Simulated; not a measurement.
## What a change does: band-structure calculation on BN

System: BN (R3m, 6 atoms in the cell).
Method of run A: DFT PBE, scalar-relativistic, plane waves, PAW, no spin polarisation.

The structure was made by a generator, so it may or may not be a known phase. Text and figures count atoms from 1; the logs count them from 0 in places.

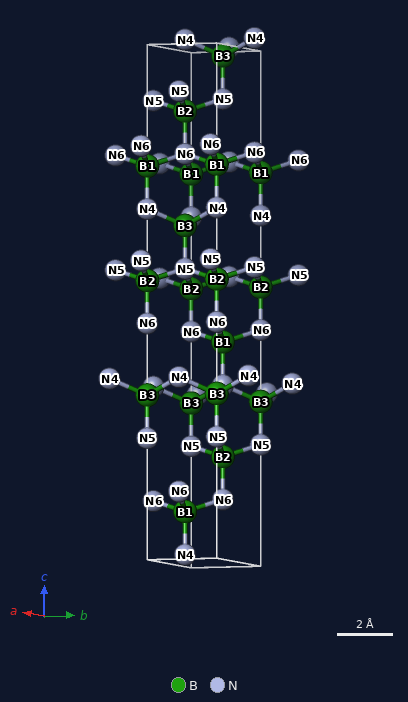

Fig. 1: The structure as given in the input (ball-and-stick view of the cell 3 times as large as that of the calculation, set on its symmetry axes, seen at an oblique angle; bonded neighbours outside the cell are drawn too; atoms are numbered from 1 in the order of the input). Near neighbours in the crystal (not all of them lie inside the picture): B has 4 N at 1.57 to 1.58 Å; N has 4 B at 1.57 to 1.58 Å.

**The input, run A**
```yaml
crystal:
  lattice:
    - [1.2786032388, 0.7382019241, 6.3168502954]
    - [-1.2786032388, 0.7382019241, 6.3168502954]
    - [0.0, -1.4764038482, 6.3168502954]
  atoms:
    - { symbol: B, position: [0.7641437596, 0.7641437596, 0.7641437596] }
    - { symbol: B, position: [0.5414554614, 0.5414554614, 0.5414554614] }
    - { symbol: B, position: [0.3193257249, 0.3193257249, 0.3193257249] }
    - { symbol: "N", position: [0.6806159633, 0.6806159633, 0.6806159633] }
    - { symbol: "N", position: [0.2358373055, 0.2358373055, 0.2358373055] }
    - { symbol: "N", position: [0.4586217853, 0.4586217853, 0.4586217853] }
basis:
  ecutwfc: 420
kpoints:
  mp_grid: { grid: [12, 12, 12] }
  band_path:
    path:
      - [[0.0, 0.0, 0.0], [-0.5, -0.5, -0.5], [-0.5, -0.1757712, -0.8242288]]
      - [[-0.1757712, 0.1757712, -0.5], [0.0, 0.0, -0.5], [0.0, 0.0, 0.0], [0.0, 0.3378856, -0.3378856]]
      - [[-0.3378856, 0.0, -0.6621144], [-0.5, 0.0, -0.5], [0.0, 0.0, 0.0]]
    npoints: 14
hamiltonian:
  xc: pbe
scf:
  occupations: { method: gaussian, width: 0.02 }
  n_extra_bands: 15
output:
  forces: true
  stress: true
  eigenvalues: true
  populations: true
  dos: { projected: true, de: 0.02, nscf_kmesh: { grid: [18, 18, 18] } }
  bader: true
  write_density: true
  write_potential: true
  elf: true
  volumetric_format: npy
```

Command:
```bash
dft run input.yaml --threads 1 --pin off --max-ram 2560MiB --backend cpu --events-out ev --progress --plain --runs-dir out
```

Hardware: 1 thread of Arm Neoverse V2, 24 GiB of memory available, shared host.

**Output, shortened to warnings, some set-up lines, iterations and results (run A)**
```
Basis set: ecut = 420 eV, 723 PW (Γ), FFT grids on a1−a2, a2, −a2+a3, exchange–correlation on 36×90×36 points (8 copies of the dense FFT grid, shifted against one another)
Symmetry: 6 space group operations
k-points: 189 of 1728 (time reversal used)
Initial density: superposition of atomic densities (neutral atoms: chi_scale 0, normalization atom), corrected by the library's trained network
[...]
SCF iter   1: F=—  HF=-1626.764065 eV  |F-HF|=—  |Δ(HF+E_count)|=         —  Δρ=2.50e-3  dr2=1.57e-3  ethr=1.77e-3  ⟨swp⟩=5.8  Hψ=23238  notcnv=0  defer=604
SCF iter   2: F=—  HF=-1626.764261 eV  |F-HF|=—  |Δ(HF+E_count)|=   1.96e-4  Δρ=1.12e-3  dr2=3.53e-4  ethr=6.54e-6  ⟨swp⟩=2.0  Hψ=8087  notcnv=0  defer=1242
SCF iter   3: F=—  HF=-1626.764384 eV  |F-HF|=—  |Δ(HF+E_count)|=   1.23e-4  Δρ=1.53e-4  dr2=1.36e-5  ethr=1.47e-6  ⟨swp⟩=2.2  Hψ=5382  notcnv=0  defer=1242
SCF iter   4: F=—  HF=-1626.764426 eV  |F-HF|=—  |Δ(HF+E_count)|=   4.29e-5  Δρ=4.98e-5  dr2=1.23e-6  ethr=5.66e-8  ⟨swp⟩=2.4  Hψ=5412  notcnv=0  defer=1242
SCF iter   5: F=-1626.764426 eV  HF=-1626.764426 eV  |F-HF|=1.61e-8  |Δ(HF+E_count)|=   3.27e-7  Δρ=1.09e-5  dr2=3.65e-8  ethr=5.14e-9  ⟨swp⟩=2.3  Hψ=5111  notcnv=0  …
SCF iter   6: F=-1626.764426 eV  HF=-1626.764426 eV  |F-HF|=3.89e-10  |Δ(HF+E_count)|=   1.02e-9  Δρ=1.58e-6  dr2=3.81e-10  ethr=1.52e-10  ⟨swp⟩=9.5  Hψ=29513  notcnv=0
SCF 1 converged in 6 iterations: F = -1626.764426 eV  dr2 = 3.81e-10
NSCF: frozen V_eff on 101 k-points
NSCF: frozen V_eff on 580 k-points
SCF converged after 6 iterations
Free energy (F): -1626.764426 eV
Harris-Foulkes:  -1626.764426 eV  (|F-HF|=3.89e-10)
Internal energy: -1626.764426 eV  (E = F + TS)
E sigma→0 (E₀):  -1626.764426 eV
Fermi energy:    13.896458 eV
--- Per-component energies (eV) ---
  E_band       = 76.796835
  E_kinetic    = 555.299515
  E_local      = -530.610208  (includes V_loc(G=0)·N_el)
  E_nonlocal   = 169.558624
  E_hartree    = 148.961103
  E_xc         = -279.981649
  E_vxc        = -348.223633  (∫ρ·V_xc dr)
  E_paw        = -619.191111  (= ΣΔE_a)
  E_vpaw       = -67.150034  (= ΣTr[D̂ρ^β])
  E_aug_tail   = 0.000303  (compensation charges beyond the density's cutoff)
  E_ewald      = -1070.801001
  E_smearing   = -0.000000  (= −TS)
  E_closure    = -0.000000  (closes the sum)
  Σ components = -1626.764426   (vs F -1626.764426, Δ=0.00e0)
--- Forces (eV/Å), atoms counted from 1 ---
  atom   1  B      0.00000000    -0.00000000     0.00009517
  atom   2  B      0.00000000    -0.00000000     0.00005484
  atom   3  B      0.00000000     0.00000000     0.00015138
  atom   4  N      0.00000000     0.00000000    -0.00010116
  atom   5  N     -0.00000000    -0.00000000    -0.00005662
  atom   6  N     -0.00000000     0.00000000    -0.00015756
  max |Σ_I F_I| component: 1.40e-5 eV/Å
--- Stress (GPa, compression-positive) ---
        0.000807       0.000000       0.000000
        0.000000       0.000807       0.000000
        0.000000       0.000000       0.015152
  P = ⅓ Tr σ = 0.0056 GPa (0.056 kbar)
--- Löwdin populations: 6 sites ---
  site symbol       q [e]
     0      B      2.6872
     1      B      2.6832
     2      B      2.6814
     3      N      5.2903
     4      N      5.2896
     5      N      5.2817
  spilling = 0.003609 (of n_electrons = 24.000000)
--- Bader charges: 6 sites ---
  site symbol  charge [e]  shift [e]
     0      B      2.1569     0.0003
     1      B      2.1652     0.0003
     2      B      2.1590     0.0003
     3      N     -2.1585     0.0003
     4      N     -2.1568     0.0003
     5      N     -2.1658     0.0003
  estimated error of the sums over rays = 4.5e-4 e
```

For run B the input was changed thus:
```diff
-  ecutwfc: 420
+  ecutwfc: 500
-  xc: pbe
+  xc: r2scan
```

How does run B compare with run A?

The total energies belong to different methods, so their difference says nothing on which is more stable or more accurate. The gap on the mesh goes from 5.53 to 6.09 eV. The pressure goes from 0.01 to −4.71 GPa. The functional changes from PBE to r2SCAN. The SCF takes 7 iterations against 6. The plane waves at Γ go from 723 to 911. On the same kind of shared host run B took about 1.5 times as long.

**Output, shortened to warnings, some set-up lines, iterations and results (run B)**
```
Basis set: ecut = 500 eV, 911 PW (Γ), FFT grids on a1−a2, a2, −a2+a3, exchange–correlation on 80×192×80 points (64 copies of the dense FFT grid, shifted against one another)
Symmetry: 6 space group operations
k-points: 189 of 1728 (time reversal used)
Initial density: superposition of atomic densities (neutral atoms: chi_scale 0, normalization atom), corrected by the library's trained network
[...]
SCF iter   1: F=—  HF=-1631.666304 eV  |F-HF|=—  |Δ(HF+E_count)|=         —  Δρ=1.07e-2  dr2=2.90e-2  dr2_τ=9.44e-1  ethr=1.77e-3  ⟨swp⟩=6.4  Hψ=24728  notcnv=0  defer=500
SCF iter   2: F=—  HF=-1631.941154 eV  |F-HF|=—  |Δ(HF+E_count)|=   2.75e-1  Δρ=6.39e-3  dr2=5.92e-3  dr2_τ=4.48e-4  ethr=1.21e-4  ⟨swp⟩=2.8  Hψ=10634  notcnv=0  defer=1546
SCF iter   3: F=—  HF=-1631.941944 eV  |F-HF|=—  |Δ(HF+E_count)|=   7.90e-4  Δρ=1.34e-3  dr2=7.48e-4  dr2_τ=1.06e-4  ethr=2.47e-5  ⟨swp⟩=2.8  Hψ=6913  notcnv=0  defer=1546
SCF iter   4: F=—  HF=-1631.941895 eV  |F-HF|=—  |Δ(HF+E_count)|=   4.87e-5  Δρ=7.20e-4  dr2=4.07e-4  dr2_τ=3.07e-5  ethr=3.11e-6  ⟨swp⟩=2.1  Hψ=6565  notcnv=0  defer=1546
SCF iter   5: F=—  HF=-1631.941800 eV  |F-HF|=—  |Δ(HF+E_count)|=   9.59e-5  Δρ=3.25e-4  dr2=6.46e-5  dr2_τ=6.09e-7  ethr=1.70e-6  ⟨swp⟩=1.9  Hψ=3963  notcnv=0  defer=1546
SCF iter   6: F=—  HF=-1631.941783 eV  |F-HF|=—  |Δ(HF+E_count)|=   1.65e-5  Δρ=7.06e-5  dr2=3.99e-6  dr2_τ=9.08e-8  ethr=2.69e-7  ⟨swp⟩=1.9  Hψ=4841  notcnv=0  defer=1546
SCF iter   7: F=-1631.941782 eV  HF=-1631.941782 eV  |F-HF|=1.79e-8  |Δ(HF+E_count)|=   8.19e-7  Δρ=1.13e-5  dr2=5.17e-8  dr2_τ=1.63e-9  ethr=4.17e-10  ⟨swp⟩=11.6  Hψ=34441  …
SCF 1 converged in 7 iterations: F = -1631.941782 eV  dr2 = 5.17e-8
NSCF: frozen V_eff on 101 k-points
NSCF: frozen V_eff on 580 k-points
SCF converged after 7 iterations
Free energy (F): -1631.941782 eV
Harris-Foulkes:  -1631.941782 eV  (|F-HF|=1.79e-8)
Internal energy: -1631.941782 eV  (E = F + TS)
E sigma→0 (E₀):  -1631.941782 eV
Fermi energy:    14.006138 eV
--- Per-component energies (eV) ---
  E_band       = 63.338143
  E_kinetic    = 556.141829
  E_local      = -530.295368  (includes V_loc(G=0)·N_el)
  E_nonlocal   = 167.330515
  E_hartree    = 150.542502
  E_xc         = -276.526229
  E_vxc        = -382.714559  (∫ρ·V_xc dr)
  E_paw        = -628.190070  (= ΣΔE_a)
  E_vpaw       = -69.181289  (= ΣTr[D̂ρ^β])
  E_aug_tail   = 0.000060  (compensation charges beyond the density's cutoff)
  E_vtau       = 20.973500  (kinetic-family band-sum trace: ∫τ·v_τ [+ j·A + Jᵃ·Aᵃ] dr)
  E_ewald      = -1070.801001
  E_core_change = -0.144020  (= ΣΔE_core)
  E_smearing   = -0.000000  (= −TS)
  E_closure    = -0.000000  (closes the sum)
  Σ components = -1631.941782   (vs F -1631.941782, Δ=0.00e0)
--- Forces (eV/Å), atoms counted from 1 ---
  atom   1  B      0.00000000    -0.00000000     0.00611760
  atom   2  B      0.00000000    -0.00000000     0.00098382
  atom   3  B      0.00000000     0.00000000     0.00646860
  atom   4  N      0.00000000     0.00000000    -0.00496434
  atom   5  N      0.00000000    -0.00000000    -0.00921849
  atom   6  N      0.00000000     0.00000000     0.00063244
  max |Σ_I F_I| component: 1.96e-5 eV/Å
--- Stress (GPa, compression-positive) ---
       -4.735237       0.000000       0.000000
        0.000000      -4.735237      -0.000000
        0.000000      -0.000000      -4.646133
  P = ⅓ Tr σ = -4.7055 GPa (-47.055 kbar)
--- Löwdin populations: 6 sites ---
  site symbol       q [e]
     0      B      2.6415
     1      B      2.6363
     2      B      2.6348
     3      N      5.3346
     4      N      5.3339
     5      N      5.3254
  spilling = 0.003894 (of n_electrons = 24.000000)
--- Bader charges: 6 sites ---
  site symbol  charge [e]  shift [e]
     0      B      2.2482     0.0001
     1      B      2.2558     0.0001
     2      B      2.2504     0.0001
     3      N     -2.2499     0.0001
     4      N     -2.2481     0.0001
     5      N     -2.2564     0.0001
  estimated error of the sums over rays = 4.2e-4 e
```

**The two runs side by side**

| quantity | run A | run B |
| --- | --- | --- |
| outcome | converged | converged |
| free energy per atom (eV) | −271.1274 | −271.9903 |
| gap on the mesh (eV) | 5.53 | 6.09 |
| pressure (GPa) | 0.01 | −4.71 |
| largest force (eV/Å) | 0.000 | 0.009 |
| SCF iterations | 6 | 7 |
| irreducible k-points | 189 | 189 |
| plane waves at Γ | 723 | 911 |
| wall time (shared host) | 1.7 min | 2.5 min |
